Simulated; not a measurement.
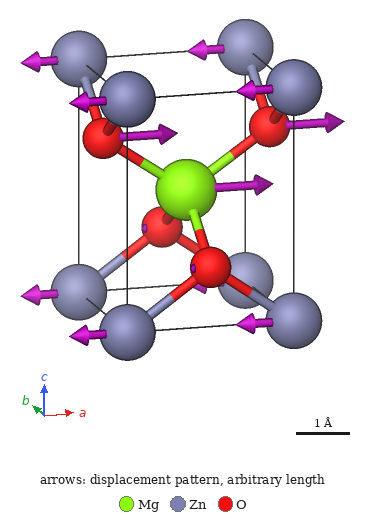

One vibrational mode of solid MgZnO$_{2}$ (a generated structure) at the zone centre. The purple arrows give the relative displacements of the atoms. Style: ball-and-stick. Shown: the cell of the calculation, slightly off an axis.

Theory: DFT PBE, scalar-relativistic, plane waves, PAW.

Input file:
```yaml
crystal:
  lattice:
    - [3.2817516826, 0.0, 0.0]
    - [0.0, 3.2817516826, 0.0]
    - [0.0, 0.0, 4.5486069671]
  atoms:
    - { symbol: Mg, position: [0.5, 0.5, 0.5] }
    - { symbol: Zn, position: [0.0, 0.0, 0.0] }
    - { symbol: O, position: [0.5, 0.0, 0.2540100083] }
    - { symbol: O, position: [0.0, 0.5, 0.7459899917] }
basis:
  ecutwfc: 420
kpoints:
  mp_grid: { grid: [8, 8, 6] }
hamiltonian:
  xc: pbe
scf:
  occupations: { method: fixed }
output:
  eigenvalues: true
phonons:
  method: dfpt
  dielectric: true
  rigid_motions: translations
  eigenvectors: true
  qmesh: [2, 2, 2]
  temperatures: { t_max: 1000, t_step: 100 }
  qpath:
    path:
      - [[0.0, 0.0, 0.0], [0.0, 0.5, 0.0], [0.5, 0.5, 0.0], [0.0, 0.0, 0.0], [0.0, 0.0, 0.5], [0.0, 0.5, 0.5], [0.5, 0.5, 0.5], [0.0, 0.0, 0.5]]
      - [[0.0, 0.5, 0.0], [0.0, 0.5, 0.5]]
      - [[0.5, 0.5, 0.0], [0.5, 0.5, 0.5]]
    npoints: 8
```

Run as
```bash
dft run input.yaml --threads 1 --pin off --max-ram 2560MiB --backend cpu --events-out ev --progress --plain --runs-dir out
```

Frequencies are those without the non-analytic (LO–TO) term.

Q: What mode is this, and where does it lie in the spectrum?

A: This is the E mode (doubly degenerate; one member of the set is drawn) at 180 cm⁻¹, the lowest optical level, infrared- and Raman-active by symmetry. All motion is along a; it mainly bends the Mg–O, O–Zn bonds; the kinetic energy is shared as Mg 40 %, Zn 37 %, O 23 %. Its infrared intensity is 0.48 (D/Å)²/amu for the set.

The PBE phonon run behind this needed 10 min (wall time) on one thread of Intel Xeon at 2.7 GHz, with a peak memory of 1.1 GiB. The host was shared, and the program was a development build.
